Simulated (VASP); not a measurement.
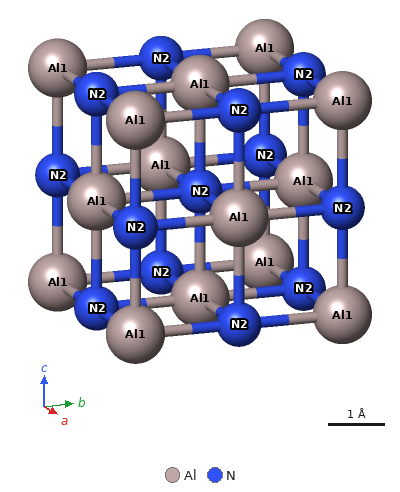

Fig. 1: The structure (ball-and-stick view of the cell 4 times as large as that of the calculation, set on its symmetry axes, seen slightly off an axis; atoms are numbered from 1 in the order of the input). An atom can appear more than once, as a periodic image.

**Band-structure calculation of AlN**

AlN (Fm-3m, 2 atoms in the cell), computed with DFT, PBE, plane waves, PAW (VASP 6.6.1).

The structure was built on a prototype by a generator. The geometry comes from this level: r2SCAN (a point of a series of strains). It belongs to a series of runs on one base structure; here: hydrostatic strain -1.0%.

### INCAR
```
ENCUT = 520.000000
SIGMA = 0.020000
EDIFF = 1.00e-07
GGA = PE
PREC = Accurate
IBRION = -1
ISIF = 2
ISMEAR = -1
NBANDS = 11
NELM = 120
NSW = 0
LASPH = .TRUE.
LCHARG = .TRUE.
LELF = .TRUE.
LWAVE = .FALSE.
LREAL = .FALSE.
```

### KPOINTS
```
KPOINTS created by Atomic Simulation Environment
0
Gamma
10 10 10
0 0 0
```

### KPOINTS_OPT
```
special points
7
Reciprocal
0.0000000000 0.0000000000 0.0000000000 1
0.5000000000 0.0000000000 0.5000000000 1
0.6250000000 0.2500000000 0.6250000000 1
0.3750000000 0.3750000000 0.7500000000 1
0.5000000000 0.5000000000 0.5000000000 1
0.5000000000 0.2500000000 0.7500000000 1
0.0000000000 0.5000000000 0.5000000000 1
```

### POSCAR
```
Al N
 1.0000000000000000
     0.0000000000000000    1.9986797676000001    1.9986797676000001
     1.9986797676000001    0.0000000000000000    1.9986797676000001
     1.9986797676000001    1.9986797676000001    0.0000000000000000
 Al  N
   1   1
Cartesian
  0.0000000000000000  0.0000000000000000  0.0000000000000000
  1.9986797676000001  1.9986797676000001  1.9986797676000001
```

Run on 1 CPU thread, shared host.

Launch command:
```bash
mpirun -np 1 vasp_std
```

### OSZICAR
```
N       E                     dE             d eps       ncg     rms          rms(c)
DAV:   1     0.103021513999E+02    0.10302E+02   -0.40317E+03  1050   0.623E+02
DAV:   2    -0.155988088634E+02   -0.25901E+02   -0.25095E+02  1235   0.141E+02
DAV:   3    -0.162808112610E+02   -0.68200E+00   -0.68110E+00  1269   0.212E+01
DAV:   4    -0.162832357027E+02   -0.24244E-02   -0.24243E-02  1151   0.136E+00
DAV:   5    -0.162832557791E+02   -0.20076E-04   -0.20076E-04  1217   0.116E-01    0.774E+00
DAV:   6    -0.145295698716E+02    0.17537E+01   -0.73040E+00  1139   0.146E+01    0.277E+00
DAV:   7    -0.145116232070E+02    0.17947E-01   -0.21112E-01  1153   0.326E+00    0.182E+00
DAV:   8    -0.145065325461E+02    0.50907E-02   -0.15653E-02  1106   0.108E+00    0.350E-01
DAV:   9    -0.145061451628E+02    0.38738E-03   -0.15800E-03  1169   0.241E-01    0.156E-01
DAV:  10    -0.145062019447E+02   -0.56782E-04   -0.14933E-04  1151   0.881E-02    0.471E-02
DAV:  11    -0.145061951116E+02    0.68331E-05   -0.23018E-05  1190   0.273E-02    0.795E-03
DAV:  12    -0.145061948203E+02    0.29131E-06   -0.70936E-07  1154   0.712E-03    0.149E-03
DAV:  13    -0.145061947646E+02    0.55692E-07   -0.17649E-08   610   0.876E-04
   1 F= -.14506195E+02 E0= -.14506195E+02  d E =-.636739E-13
       N       E                     dE             ncg
DAV:   1     0.812758011451E+03   -0.19978E+04      154
DAV:   2     0.632594230840E+03   -0.18016E+03      186
DAV:   3     0.626985615290E+03   -0.56086E+01      189
DAV:   4     0.626964899361E+03   -0.20716E-01      187
DAV:   5     0.626964680598E+03   -0.21876E-03      186
DAV:   6     0.626964677604E+03   -0.29936E-05      187
DAV:   7     0.626964677558E+03   -0.45776E-07      170
```

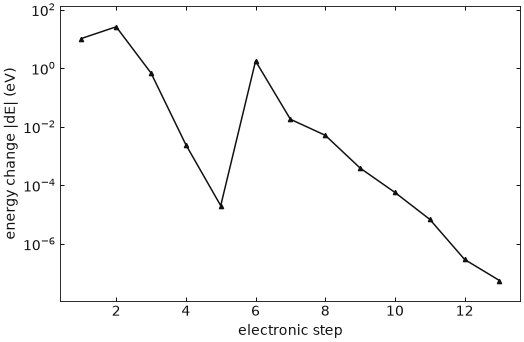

Fig. 2: Convergence of the self-consistent field: energy change |dE| against the electronic step. It takes 13 electronic steps. The density is held fixed in the first few steps, and dE rises again when its update begins.

### Parts of OUTCAR
```
k-points           NKPTS =     47   k-points in BZ     NKDIM =     47   number of bands    NBANDS=     11

   NELECT =       8.0000    total number of electrons

   dimension x,y,z NGX =    24 NGY =   24 NGZ =   24
   dimension x,y,z NGXF=    48 NGYF=   48 NGZF=   48

  energy-cutoff  :      520.00
  volume of cell :       15.97
      direct lattice vectors                 reciprocal lattice vectors
     0.000000000  1.998679768  1.998679768    -0.250165138  0.250165138  0.250165138
     1.998679768  0.000000000  1.998679768     0.250165138 -0.250165138  0.250165138
     1.998679768  1.998679768  0.000000000     0.250165138  0.250165138 -0.250165138

 k-points in reciprocal lattice and weights: KPOINTS created by Atomic Simulation Env
   0.00000000  0.00000000  0.00000000       0.001
   0.10000000  0.00000000  0.00000000       0.008
   0.20000000  0.00000000  0.00000000       0.008
   0.30000000  0.00000000  0.00000000       0.008
   0.40000000  0.00000000  0.00000000       0.008
   0.50000000  0.00000000  0.00000000       0.004
   0.10000000  0.10000000  0.00000000       0.006
   0.20000000  0.10000000  0.00000000       0.024
   0.30000000  0.10000000  0.00000000       0.024
   0.40000000  0.10000000  0.00000000       0.024
   0.50000000  0.10000000  0.00000000       0.024
  -0.40000000  0.10000000  0.00000000       0.024
  -0.30000000  0.10000000  0.00000000       0.024
  -0.20000000  0.10000000  0.00000000       0.024
  -0.10000000  0.10000000  0.00000000       0.012
   0.20000000  0.20000000  0.00000000       0.006
   0.30000000  0.20000000  0.00000000       0.024
   0.40000000  0.20000000  0.00000000       0.024
   0.50000000  0.20000000  0.00000000       0.024
  -0.40000000  0.20000000  0.00000000       0.024
  -0.30000000  0.20000000  0.00000000       0.024
  -0.20000000  0.20000000  0.00000000       0.012
   0.30000000  0.30000000  0.00000000       0.006
   0.40000000  0.30000000  0.00000000       0.024
   0.50000000  0.30000000  0.00000000       0.024
  -0.40000000  0.30000000  0.00000000       0.024
  -0.30000000  0.30000000  0.00000000       0.012
   0.40000000  0.40000000  0.00000000       0.006
   0.50000000  0.40000000  0.00000000       0.024
  -0.40000000  0.40000000  0.00000000       0.012
   0.50000000  0.50000000  0.00000000       0.003
   0.30000000  0.20000000  0.10000000       0.024
   0.40000000  0.20000000  0.10000000       0.048
   0.50000000  0.20000000  0.10000000       0.048
  -0.40000000  0.20000000  0.10000000       0.024
   0.40000000  0.30000000  0.10000000       0.024
   0.50000000  0.30000000  0.10000000       0.048
  -0.40000000  0.30000000  0.10000000       0.048
  -0.30000000  0.30000000  0.10000000       0.048
  -0.20000000  0.30000000  0.10000000       0.024
   0.50000000  0.40000000  0.10000000       0.024
  -0.40000000  0.40000000  0.10000000       0.048
  -0.30000000  0.40000000  0.10000000       0.024
  -0.40000000  0.50000000  0.10000000       0.012
  -0.40000000  0.40000000  0.20000000       0.024
  -0.30000000  0.40000000  0.20000000       0.024
  -0.30000000  0.50000000  0.20000000       0.012

 E-fermi :  10.9060

 k-point     1 :       0.0000    0.0000    0.0000
  band No.  band energies     occupation
      1      -7.4539      2.00000
      2      10.4137      2.00000
      3      10.4137      2.00000
      4      10.4137      2.00000
      5      16.5960      0.00000
      6      22.6913      0.00000
      7      22.6913      0.00000
      8      22.6913      0.00000
      9      27.9257      0.00000
     10      28.4574      0.00000
     11      28.4574      0.00000

 k-point     2 :       0.1000    0.0000    0.0000
  band No.  band energies     occupation
      1      -7.2420      2.00000
      2       9.3926      2.00000
      3      10.2837      2.00000
      4      10.2837      2.00000
      5      17.1983      0.00000
      6      21.7934      0.00000
      7      23.0086      0.00000
      8      23.0086      0.00000
      9      26.9744      0.00000
     10      26.9744      0.00000
     11      29.1200      0.00000

 k-point     3 :       0.2000    0.0000    0.0000
  band No.  band energies     occupation
      1      -6.6248      2.00000
      2       7.2080      2.00000
      3       9.9688      2.00000
      4       9.9688      2.00000
      5      17.7379      0.00000
      6      21.4057      0.00000
      7      23.2667      0.00000
      8      23.2667      0.00000
      9      26.3466      0.00000
     10      26.3466      0.00000
     11      28.5286      0.00000

 k-point     4 :       0.3000    0.0000    0.0000
  band No.  band energies     occupation
      1      -5.6757      2.00000
      2       4.8112      2.00000
      3       9.6205      2.00000
      4       9.6205      2.00000
      5      17.3528      0.00000
      6      22.5122      0.00000
      7      22.5894      0.00000
      8      22.5894      0.00000
      9      27.6566      0.00000
     10      27.8318      0.00000
     11      27.8318      0.00000

 k-point     5 :       0.4000    0.0000    0.0000
  band No.  band energies     occupation
      1      -4.6128      2.00000
      2       2.7826      2.00000
      3       9.3647      2.00000
      4       9.3647      2.00000
      5      16.9227      0.00000
      6      21.9325      0.00000
      7      21.9325      0.00000
      8      23.7462      0.00000
      9      27.0622      0.00000
     10      30.1138      0.00000
     11      30.1138      0.00000

 [... the levels of 41 k-points are left out ...]

 k-point    47 :      -0.3000    0.5000    0.2000
  band No.  band energies     occupation
      1      -2.8727      2.00000
      2       3.9187      2.00000
      3       5.2225      2.00000
      4       6.5070      2.00000
      5      18.3709      0.00000
      6      19.8174      0.00000
      7      22.6529      0.00000
      8      23.6989      0.00000
      9      29.3585      0.00000
     10      31.4318      0.00000
     11      36.0469      0.00000

  Total        1.4909471      1.4909471      1.4909471      0.0000000      0.0000000      0.0000000
  in kB      149.5936528    149.5936528    149.5936528      0.0000000      0.0000000      0.0000000
  external PRESSURE =     149.5936528 kB  Pullay stress =       0.0000000 kB

 POSITION                                       TOTAL-FORCE (eV/Angst)
 -----------------------------------------------------------------------------------
      0.00000      0.00000      0.00000        -0.000000     -0.000000     -0.000000
      1.99868      1.99868      1.99868         0.000000      0.000000      0.000000
 -----------------------------------------------------------------------------------
    total drift:                               -0.000000     -0.000000      0.000000

  FREE ENERGIE OF THE ION-ELECTRON SYSTEM (eV)
  ---------------------------------------------------
  free  energy   TOTEN  =       -14.5061947646 eV

  energy  without entropy=      -14.5061947646  energy(sigma->0) =      -14.50619476
```

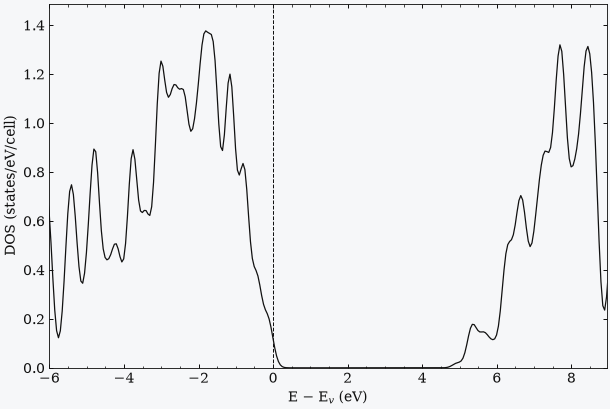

Fig. 3: Density of states (the curve is built from the levels of the k mesh with Gaussians 0.3 eV wide, which also blur the band edges), with energies from the valence-band top. There is a gap of 4.94 eV on the k-point mesh. Small ripples come from the finite k-point mesh.

### Key numbers

```csv
quantity,value
outcome,converged
space group (tolerance 0.01 Å),Fm-3m (225)
electrons treated,8
free energy,−14.5062 eV
Fermi energy,10.906 eV
band gap,4.94 eV
pressure,14.96 GPa
largest force (length of the vector),under 0.001 eV/Å
wall time,5.6 s
peak memory,0.13 GiB
```

The cell is under a pressure of 15.0 GPa at this level, so it is not at its volume of zero pressure.

Hardware used: one MPI rank of Intel Xeon Platinum 8488C. The machine was shared with other jobs.
